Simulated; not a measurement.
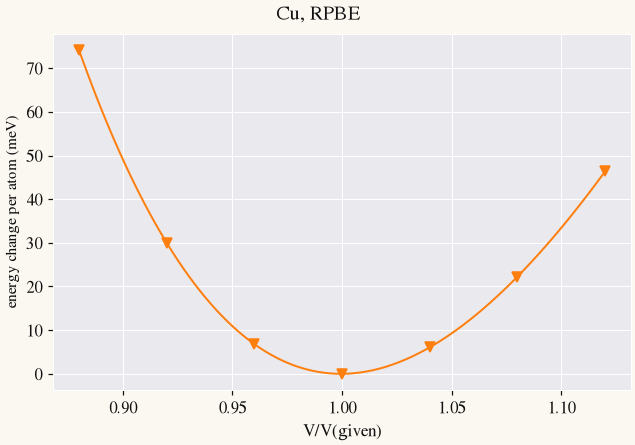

Method: plane-wave DFT, scalar-relativistic PAW made under PBE with cores redone for the functional, no dispersion; the given relaxed cell is scaled uniformly, energy at zero smearing counts from the unscaled cell, pressure at the given Fermi-Dirac smearing is positive in compression. Level: RPBE, no spin polarisation.

```json
{"setting": "wave cutoff", "value": "420 eV"}
{"setting": "smearing width", "value": "0.1 eV"}
{"setting": "k mesh", "value": "14×14×14"}
```

Cell as given: a = 2.439 Å, b = 2.439 Å, c = 2.439 Å, α = 90.00°, β = 90.00°, γ = 90.00°; 1 atom.

Energy change per atom against V/V(given) for Cu, space group Pm-3m (No. 221).

V(given) is 14.51 Å³/atom.

A third-order Birch–Murnaghan fit gives V0 = 14.50 Å³/atom, B0 = 88.6 GPa and B′ = 5.0. The energy change per atom is 74.16 meV at V/V(given) 0.88 and 46.34 meV at 1.12; the lowest computed point is at V/V(given) 1.00 (0.00 meV), in a single well.

Timing: 7 timed runs behind this (RPBE equation of state) took 0.93 to 1.4 s of wall time each (median 1 s), on 2 threads of Intel Xeon Platinum 8259CL (Skylake/Cascade Lake). The hosts were shared, so the times are rough. The program was a development build.
